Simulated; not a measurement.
System: Ni.

Input file:

```
crystal:
  lattice:
    - [0.0, 2.5131022781, 2.5131022781]
    - [2.5131022781, 0.0, 2.5131022781]
    - [2.5131022781, 2.5131022781, 0.0]
  atoms:
    - { symbol: Ni, position: [0.125, 0.125, 0.125], spin: 0.93 }
    - { symbol: Ni, position: [0.875, 0.875, 0.875], spin: 0.93 }
hamiltonian:
  xc: r2scan
  pseudopotentials:
    kind: paw
    paw:
      Ni: "pseudopotentials/Ni.paw"
basis:
  ecutwfc: 500
  fft_grid_basis: typed
kpoints:
  mp_grid: { grid: [6, 6, 6], shift: [0, 0, 0] }
magnetization:
  spin_polarized: true
scf:
  occupations: { method: fermi_dirac, width: 0.1 }
output:
  write_density: true
  write_potential: true
  elf: true
  volumetric_format: npy
```

Command:

```sh
dft run input.yaml --threads 4 --pin off --max-ram 8192MiB --backend cpu --events-out ev --progress --plain --runs-dir out
```

Below, planes, directions and counts refer to the conventional cell (a = 5.03 Å, b = 5.03 Å, c = 5.03 Å, α = 90.00°, β = 90.00°, γ = 90.00°).

Space group Fd-3m; set up as Ni, diamond; a generated structure, not necessarily the stable one; spin-polarised.

All numbers below come from DFT, r2SCAN, plane waves (500 eV) with PAW, scalar-relativistic.

Question: What will maps of the valence pseudo-density, electron localisation function and spin density show?

Answer: Ni–Ni (2.18 Å): ρ is about 0.57 e/Å³ halfway; the ELF is about 0.25 at the midpoint; no localised pair shows between them.
The spin density sits on Ni: +0.9 μB (×8) in one cell of 8 atoms: parallel moments (a ferromagnetic arrangement) in this solution. The cell of the calculation (2 atoms) carries 1.7 μB of net spin moment.

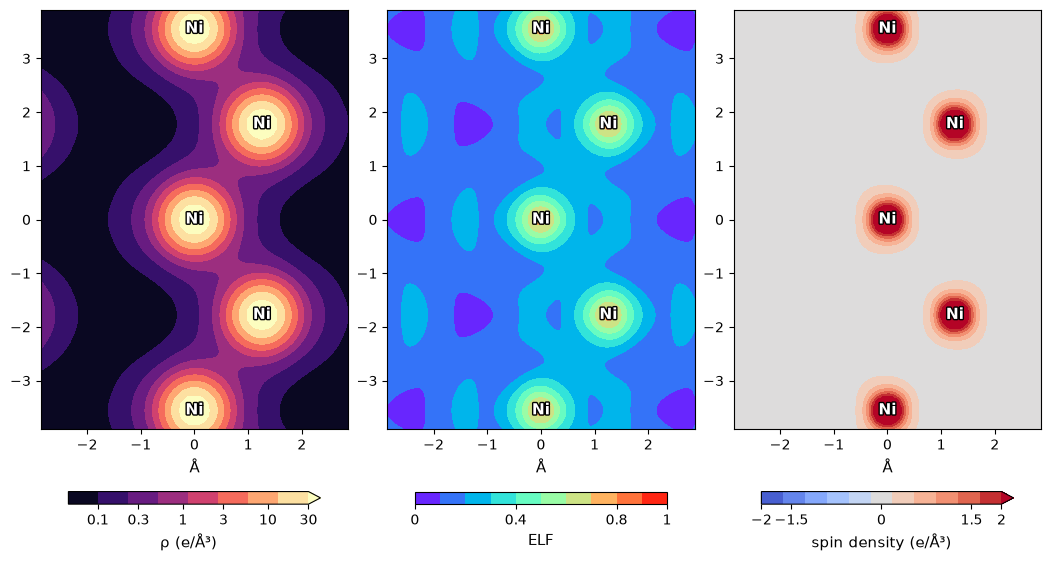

Computed valence pseudo-density, electron localisation function and spin density on the (110) plane of the conventional cell, in this order. 

In a PAW calculation such maps are meaningful between the atoms, not at the nuclei.

Cost: the run behind this (2 atoms in its input) took 3 s on 4 threads of Arm Neoverse V1, with a peak memory of 0.37 GiB. The host was shared, so the time is rough. The program was a development build.
